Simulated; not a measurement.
## Wannier-function calculation, with input and output: MgSe

- system: MgSe (F-43m, 2 atoms in the cell)
- method: maximally localised Wannier functions of PBE bands, plane waves, PAW, no spin polarisation

The structure was built on a prototype by a generator. The geometry comes from this level: r2SCAN. It belongs to a series of runs on one base structure; here: cation s and anion p, disentangled.

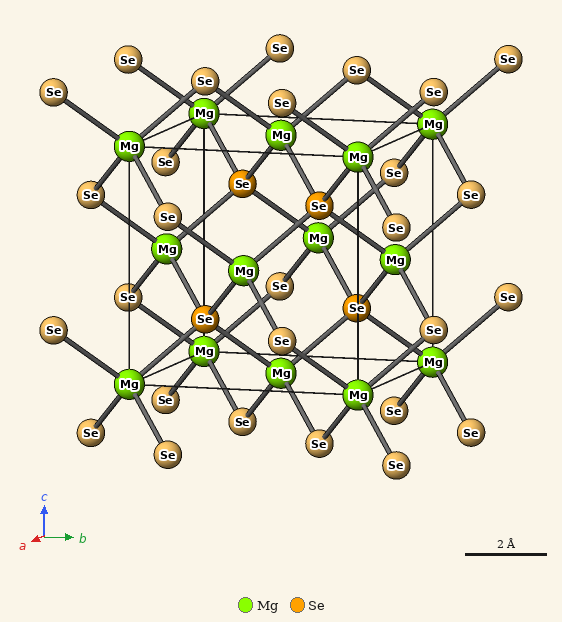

**Figure 1.** The structure as given in the input (ball-and-stick view of the cell 4 times as large as that of the calculation, set on its symmetry axes, seen slightly off an axis; neighbours outside the cell are drawn fainter). An atom can appear more than once, as a periodic image. Near neighbours in the periodic cell (some may lie outside the picture): Mg has 4 Se at 2.58 Å; Se has 4 Mg at 2.58 Å.

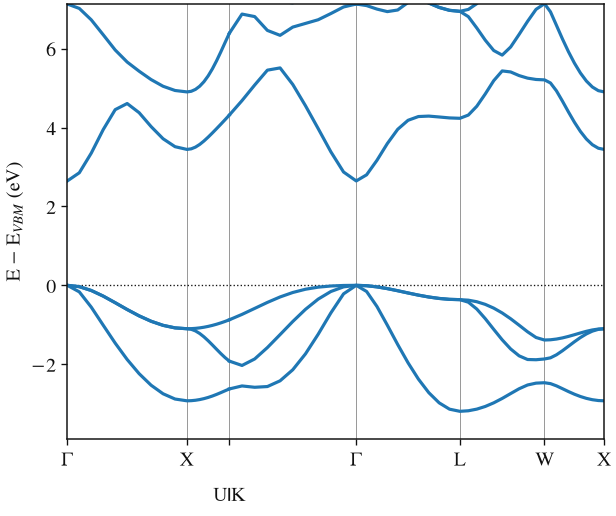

**Figure 2.** Band structure along Γ–X–U|K–Γ–L–W–X, with energies from the valence-band top. There is a gap of 2.65 eV on this path, direct, at Γ.

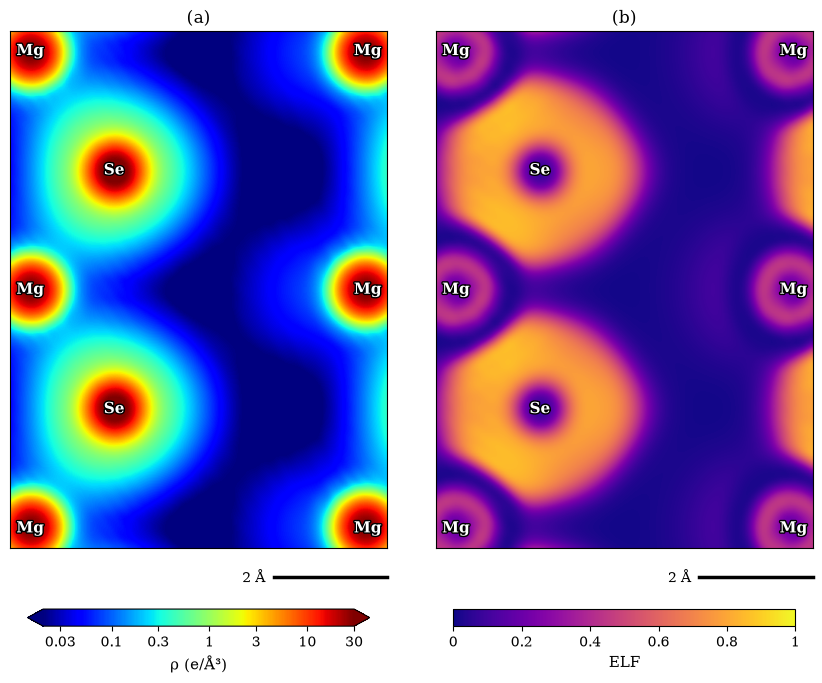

**Figure 3.** (a) valence pseudo-density; (b) ELF on the (011) plane of the conventional cell. The section cuts through Mg and Se sites. Mg–Se (2.58 Å): ρ is about 0.35 e/Å³ halfway; the ELF is about 0.85 at the midpoint. Away from the nuclei the density in this plane falls to 0.009 e/Å³ at its lowest. The fields are those of the smooth PAW valence density.

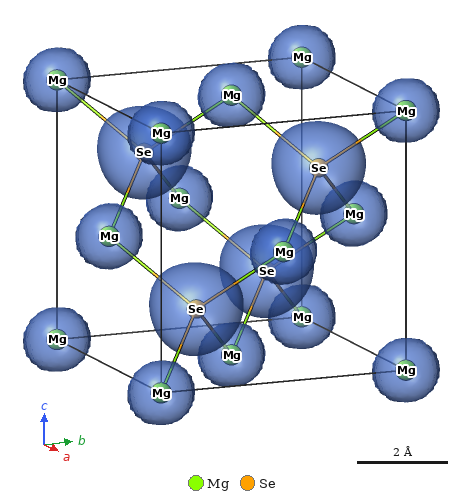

**Figure 4.** Isosurface of the valence pseudo-density at 0.5 e/Å³ (blue), seen slightly off an axis. Sticks mark near contacts. The outline is the cell set on symmetry axes. At this value the density breaks into separate islands; it holds about 80 % of the electrons treated as valence (semicore included). It is pinched off along the Mg–Se (2.58 Å) contacts. On the grid the lowest density along these lines, outside the cores, is 0.22 e/Å³ (Mg–Se, 2.58 Å).

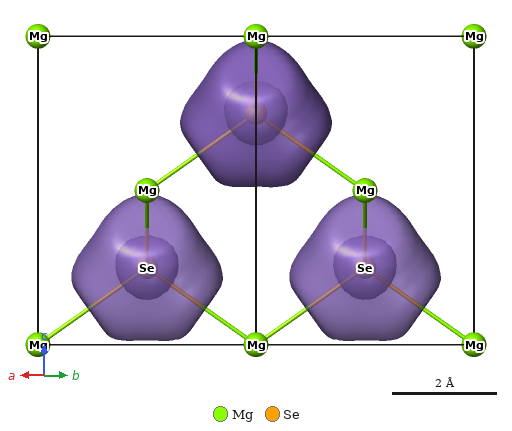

**Figure 5.** Isosurface of the electron localisation function at 0.7 (purple), seen along [110]. Core shells and regions of very low density are left out. Sticks mark near contacts. The outline is the cell set on symmetry axes. Profiles from the grid: Mg–Se (2.58 Å): the ELF is about 0.85 at the midpoint.

These pictures come from the run below.

### The input
```yaml
crystal:
  lattice:
    - [0.0, 2.9735414851, 2.9735414851]
    - [2.9735414851, 0.0, 2.9735414851]
    - [2.9735414851, 2.9735414851, 0.0]
  atoms:
    - { symbol: Mg, position: [0.0, 0.0, 0.0] }
    - { symbol: Se, position: [0.25, 0.25, 0.25] }
kpoints:
  mp_grid: { grid: [6, 6, 6] }
  band_path:
    path:
      - [[0.0, 0.0, 0.0], [-0.5, -0.5, -5.254172939425e-17], [-0.375, -0.375, 0.25]]
      - [[-0.375, 2.091938835361e-17, 0.375], [0.0, 0.0, 0.0], [-6.246681166352e-17, 8.212181257888e-18, 0.5], [-0.5, -0.25, 0.25], [-0.5, -0.5, -5.254172939425e-17]]
    npoints: 10
hamiltonian:
  xc: pbe
scf:
  occupations: { method: fixed }
  n_extra_bands: 6
output:
  forces: false
  stress: false
  eigenvalues: true
  wannier:
    kmesh: [6, 6, 6]
    projections: [{ species: Mg, l: s, shell: 3 }, { species: Se, l: p, shell: 4 }]
    minimise: true
    write_hr: true
    conv_tol: 1.0e-08
    max_iter: 3000
    disentanglement: { window: [-5.84, 18.81], frozen_window: [-2.84, 7.61] }
  write_density: true
  write_potential: true
  elf: true
  volumetric_format: npy
```

### File wannier.win
```
! dft wannier90 interface
! projections by site (counted from 0) and shell: 0 3S, 1 4P
! states of the run's bands (counted from 1): 1-23
num_bands = 23
num_wann  = 4
num_iter  = 2000
conv_tol = 1e-8
conv_window = 5
dis_win_min = -5.84
dis_win_max = 18.81
dis_froz_min = -2.84
dis_froz_max = 7.61
dis_num_iter = 10000
guiding_centres = true
write_hr = true

begin unit_cell_cart
Ang
                      0.0             2.9735414851             2.9735414851
             2.9735414851                      0.0             2.9735414851
             2.9735414851             2.9735414851                      0.0
end unit_cell_cart

begin atoms_frac
Mg                       0.0                      0.0                      0.0
Se                      0.25                     0.25                     0.25
end atoms_frac

mp_grid = 6 6 6
```

Launch command:
```bash
dft run input.yaml --threads 4 --pin off --max-ram 3686MiB --backend cpu --events-out ev --progress --plain --runs-dir out
```

### What the program printed
```
scf.n_extra_bands = 6 over 13 filled bands (N_el = 26.0): the run solves 19 bands
Engine: dft, aarch64-unknown-linux-gnu
Pseudopotentials: kind: paw
Pseudopotential: Mg, paw, valence charge 10, recommended cutoff 420 eV (normal), Mg.paw
Pseudopotential: Se, paw, valence charge 16, recommended cutoff 420 eV (normal), Se.paw
Functional definition: PBE
  parameter kappa = 0.804
  parameter beta = 0.06672455060314922
  exchange = pbe_x(kappa = kappa, mu = beta*pi^2/3)
  correlation = pbe_c(beta = beta)
Crystal: 2 atoms, lattice volume = 52.584 Å³
Basis set: ecut = 420 eV, 965 PW (Γ)
Bands: 19, of which v1, the nominal top of the filled ones, is band 13 counted from 1 (12 counted from 0)
Symmetry: 24 space group operations
Space group: F-43m (ITA 216), of the structure as read, at distance tolerance 3.7e-5 Å
k-points: 16 of 216 (time reversal used)
Non-local potential: Mg, projectors of the file, l = 0: 3, l = 1: 2, l = 2: 1
Non-local potential: Se, projectors of the file, l = 0: 2, l = 1: 2, l = 2: 3, l = 3: 1
PAW form: soft (Blöchl's): semilocal exchange-correlation on the pseudo side does not see the compensation charge
PAW one-centre angular grid: Mg, 110 points (default); XC on 64 Gauss nodes
PAW one-centre angular grid: Se, 590 points (default); XC on 64 Gauss nodes
Initial density: superposition of atomic densities (neutral atoms: chi_scale 0, normalization atom), corrected by the library's trained network
Initial wavefunctions: pseudopotential atomic-orbital guess
Functional: x = pbe(κ = 0.804, μ = 0.2195149727645171), c = pbe(β = 0.06672455060314922)
SCF iter   1: F=—  HF=-7395.387581 eV  |F-HF|=—  |Δ(HF+E_count)|=         —  Δρ=5.46e-4  dr2=1.69e-4  ethr=1.77e-3  ⟨swp⟩=5.0  Hψ=1279  notcnv=0  defer=60
preconditioner: auto → none  [insulator: Δε(μ)=2.640 eV  Ē_g=12.049 eV  n_scr=14 (ndim 8)  ℏωp=14.5 eV  f_vac=0.120  ε∞_Penn≈2.4]
SCF iter   2: F=—  HF=-7395.386990 eV  |F-HF|=—  |Δ(HF+E_count)|=   5.91e-4  Δρ=2.90e-4  dr2=4.50e-5  ethr=6.49e-7  ⟨swp⟩=2.8  Hψ=700  notcnv=0  defer=60
SCF iter   3: F=—  HF=-7395.386969 eV  |F-HF|=—  |Δ(HF+E_count)|=   2.13e-5  Δρ=1.35e-4  dr2=3.85e-6  ethr=1.73e-7  ⟨swp⟩=2.0  Hψ=506  notcnv=0  defer=60
SCF iter   4: F=—  HF=-7395.386970 eV  |F-HF|=—  |Δ(HF+E_count)|=   7.97e-7  Δρ=5.56e-5  dr2=9.16e-7  ethr=1.48e-8  ⟨swp⟩=2.0  Hψ=472  notcnv=0  defer=60
iter 5 did not close the SCF: its close was put off for the readings that it lacked (scf_convergence_deferred on its scf_iter line)
SCF iter   5: F=-7395.386971 eV  HF=-7395.386971 eV  |F-HF|=9.55e-9  |Δ(HF+E_count)|=   1.31e-6  Δρ=8.43e-6  dr2=3.18e-8  ethr=3.52e-9  ⟨swp⟩=2.8  Hψ=469  notcnv=0  defer=60
SCF iter   6: F=-7395.386971 eV  HF=-7395.386971 eV  |F-HF|=2.04e-9  |Δ(HF+E_count)|=   3.48e-8  Δρ=2.61e-6  dr2=2.69e-9  ethr=1.22e-10  ⟨swp⟩=5.8  Hψ=1334  notcnv=0
SCF 1 converged in 6 iterations: F = -7395.386971 eV  dr2 = 2.69e-9
  greatest PAW one-centre occupation: 1.000 electrons in one spin orbital (limit 2), on the Mg atom at site 0 (counted from 0), in its partial waves of l = 0
NSCF: frozen V_eff on 62 k-points
NSCF: frozen V_eff on 19 k-points
the Wannier pass solved 19 of the 216 points of its mesh, and has the states at the others by symmetry: states obtained by the crystal's operations at points that were solved too leave a residual of 2.36e-13 eV (read by the count's bands and the next), within 6.67e-6 eV
NSCF: frozen V_eff on 19 k-points
the Wannier pass solved 19 of the 216 points of its mesh, and has the states at the others by symmetry: states obtained by the crystal's operations at points that were solved too leave a residual of 2.81e-13 eV (read by the count's bands and the next), within 6.67e-6 eV
NSCF: frozen V_eff on 19 k-points
the Wannier pass solved 19 of the 216 points of its mesh, and has the states at the others by symmetry: states obtained by the crystal's operations at points that were solved too leave a residual of 3.60e-13 eV (read by the count's bands and the next), within 6.67e-6 eV
SCF converged after 6 iterations
Free energy (F): -7395.386971 eV
Harris-Foulkes:  -7395.386971 eV  (|F-HF|=2.04e-9)
Internal energy: -7395.386971 eV  (E = F + TS)
E sigma→0 (E₀):  -7395.386971 eV
Fermi energy:    4.164032 eV
--- Per-component energies (eV) ---
  E_band       = -772.984428
  E_kinetic    = 195.791574
  E_local      = -4409.093966  (includes V_loc(G=0)·N_el)
  E_nonlocal   = -501.257640
  E_hartree    = 1943.177570
  E_xc         = -134.101888
  E_vxc        = -136.753271  (∫ρ·V_xc dr)
  E_paw        = -2203.193714  (= ΣΔE_a)
  E_vpaw       = 191.976477  (= ΣTr[D̂ρ^β])
  E_aug_tail   = -0.000583  (compensation charges beyond the density's cutoff)
  E_ewald      = -2286.708323
  E_smearing   = -0.000000  (= −TS)
  E_closure    = -0.000000  (closes the sum)
  Σ components = -7395.386971   (vs F -7395.386971, Δ=0.00e0)
--- Band table (eV; the first three rows and the last of 16) ---
  k-point 0: bands = ["-70.2059", "-41.3462", "-41.3462", "-41.3462", "-41.3419", "-41.3419", "-36.9599", "-36.9599", "-36.9599", "-7.4402", "4.1640", "4.1640", "4.1640", "6.8103", "11.2953", "11.2953", "11.2953", "14.4706", "14.4706"]
  k-point 1: bands = ["-70.2059", "-41.3462", "-41.3462", "-41.3461", "-41.3419", "-41.3419", "-36.9603", "-36.9600", "-36.9600", "-7.3139", "2.9894", "4.0634", "4.0634", "7.8893", "11.1011", "11.5499", "11.5499", "13.7780", "13.7780"]
  k-point 2: bands = ["-70.2059", "-41.3461", "-41.3461", "-41.3460", "-41.3418", "-41.3418", "-36.9612", "-36.9601", "-36.9601", "-7.0361", "1.5486", "3.8826", "3.8826", "8.4561", "11.3628", "11.3628", "11.8587", "14.6353", "14.6353"]
  k-point 15: bands = ["-70.2059", "-41.3460", "-41.3459", "-41.3459", "-41.3419", "-41.3418", "-36.9615", "-36.9608", "-36.9606", "-6.6946", "1.5194", "2.5426", "2.8425", "8.7427", "10.2999", "12.6336", "13.0346", "15.6116", "17.1117"]
Wannier search: line search 1 of at most 3000: gauge-dependent spread (as the search counts it) 0.2128297 Å², largest recent change 9.9e-2 Å² and fall left 5.5e-5 Å² against conv_tol 1.0e-8 Å², 0 stops escaped
```

### File v_z.tsv
```
# z_ang	v_es[eV]	v_tot[eV]
# format = dft-planar-average/11
# xc	pbe
# density_cutoff_ev	1680
# datasets	Mg=:simpson_from_first_knot:soft	Se=:simpson_from_first_knot:soft
# lattice	0.000000000	2.973541485	2.973541485
# lattice	2.973541485	0.000000000	2.973541485
# lattice	2.973541485	2.973541485	0.000000000
# sites	2
# site	12	0.000000000	0.000000000	0.000000000
# site	34	1.486770743	1.486770743	1.486770743
0.000000	-1.537914e0	-1.084576e1
0.140174	-2.086126e0	-1.177864e1
0.280348	-2.005579e0	-1.198421e1
0.420522	-1.341580e0	-1.153147e1
0.560696	-3.527143e-1	-1.067586e1
0.700870	6.637888e-1	-9.705819e0
0.841045	1.518883e0	-8.823347e0
0.981219	2.175507e0	-8.076994e0
1.121393	2.700284e0	-7.389315e0
1.261567	3.174245e0	-6.668197e0
1.401741	3.635516e0	-5.881142e0
1.541915	4.107953e0	-5.003113e0
1.682089	4.648848e0	-4.005568e0
1.822263	5.338207e0	-2.862972e0
1.962437	6.210204e0	-1.541149e0
2.102611	7.147803e0	-1.548236e-1
2.242785	7.903563e0	1.019573e0
2.382960	8.316552e0	1.812935e0
2.523134	8.445046e0	2.263273e0
2.663308	8.380620e0	2.445941e0
2.803482	8.155519e0	2.388391e0
2.943656	7.791009e0	2.083192e0
3.083830	7.310221e0	1.586396e0
3.224004	6.706138e0	9.070875e-1
3.364178	5.911661e0	-1.395744e-1
3.504352	4.854517e0	-1.663687e0
3.644526	3.543393e0	-3.549915e0
3.784700	2.096939e0	-5.604172e0
3.924875	6.957055e-1	-7.597653e0
4.065049	-5.432196e-1	-9.375409e0
```

### File wannier.spreads.toml
```
omega_i_ang2 = 9.046629650313903
omega_d_ang2 = 0.0012562461672030669
omega_od_ang2 = 0.16384687788760324
omega_total_ang2 = 9.21173277436871
least_projectability = -6.511220579514535e-18
b_vectors_match_mmn = true
n_iter = 20
converged = true
rejected_fitted_steps = 0
dis_converged = true
dis_n_iter = 49
dis_n_moved = 1
dis_level_miss = 0.003568015192884511

[[wannier]]
r = [1.5352156115302684, 1.3916489638920835, 1.5352157972138019]
spread = 2.097911068076952

[[wannier]]
r = [1.3916482383440951, 1.535214595056028, 1.5352141061132178]
spread = 2.0979112068131025

[[wannier]]
r = [1.5352143644032288, 1.5352145835584683, 1.391648304313253]
spread = 2.0979112078343

[[wannier]]
r = [-1.4868454075857038, -1.486845402980603, -1.486845406433536]
spread = 2.9179992916440245

[[curvature_check]]
after_line_search = 8
omega_tilde_before_ang2 = 0.2126816161857457
krylov_steps = 30
lowest_ritz_value_ang2 = -0.10703873556240298
residual_ang2 = 8.86579005419358e-17
settled = true
first_negative_step = 2
curvature_along_ang2 = -0.1070387355473247
angle_rad = 1.2531825699374979
omega_tilde_after_ang2 = 0.1683521214271133
outcome = "escaped"

[[curvature_check]]
after_line_search = 20
omega_tilde_before_ang2 = 0.16510312405480632
krylov_steps = 17
lowest_ritz_value_ang2 = 0.023798225371953384
residual_ang2 = 1.345394933734393e-10
settled = true
outcome = "no-negative-curvature"
```

### Key numbers

```csv
quantity,value
outcome,converged
space group (tolerance 0.01 Å),F-43m (216)
electrons treated,26
free energy,−7395.3870 eV
total spread of the Wannier functions,9.212 Å²
Fermi energy,4.164 eV
gap on the k-point mesh,2.65 eV
hardware,"4 threads of Arm Neoverse V1, 24 GiB of memory available, shared host"
wall time,3.6 s (CPU time 12 s)
peak memory,0.36 GiB
```
